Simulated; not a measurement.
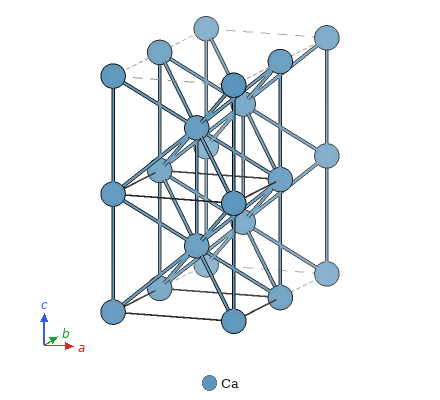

Ca (I4/mmm, No. 139): the end point of a relaxation with the program, DFT PBE, scalar-relativistic, plane waves, PAW; the starting structure was generated, so it need not be a known form of this composition.

```cif
data_structure
_symmetry_space_group_name_H-M 'I4/mmm'
_symmetry_Int_Tables_number 139
_cell_length_a 4.4885
_cell_length_b 4.4885
_cell_length_c 4.1776
_cell_angle_alpha 90.000
_cell_angle_beta 90.000
_cell_angle_gamma 90.000
_cell_volume 84.17
loop_
_atom_site_label
_atom_site_type_symbol
_atom_site_symmetry_multiplicity
_atom_site_Wyckoff_symbol
_atom_site_fract_x
_atom_site_fract_y
_atom_site_fract_z
_atom_site_occupancy
Ca1 Ca 2 a 0.00000 0.00000 0.00000 1
```

### What will an integrated-DPC-like image along [001] show? Simulated as the projected potential of neutral atoms (B = 0.5 Å²) blurred by a 1.30 Å probe, the thin-sample limit of integrated differential phase contrast. The display is stretched by a gamma of 0.65; percentages refer to the linear signal. Shot noise and the speckle of an amorphous layer were added.

The columns repeat on a square net with a repeat of 3.17 Å (plane group p4mm). All columns are alike (Ca). The shortest distance between visible columns is 3.17 Å in projection. Along the beam the structure repeats every 4.18 Å (by the cell; the image doesn't show it).

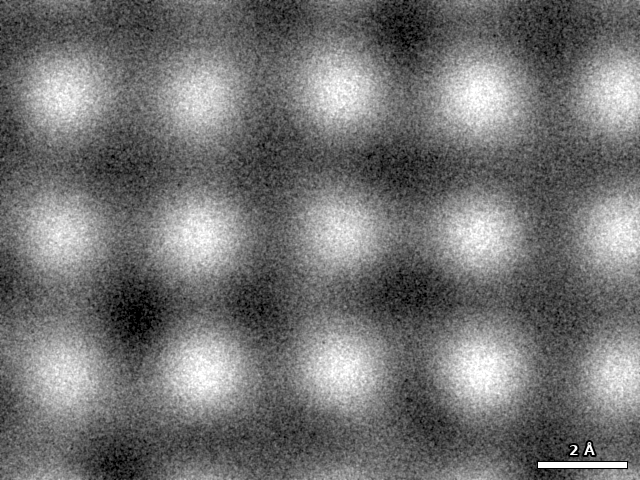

The simulated image.

The PBE cell relaxation behind this took 66 s on one thread (processor not recorded). The program was a development build.
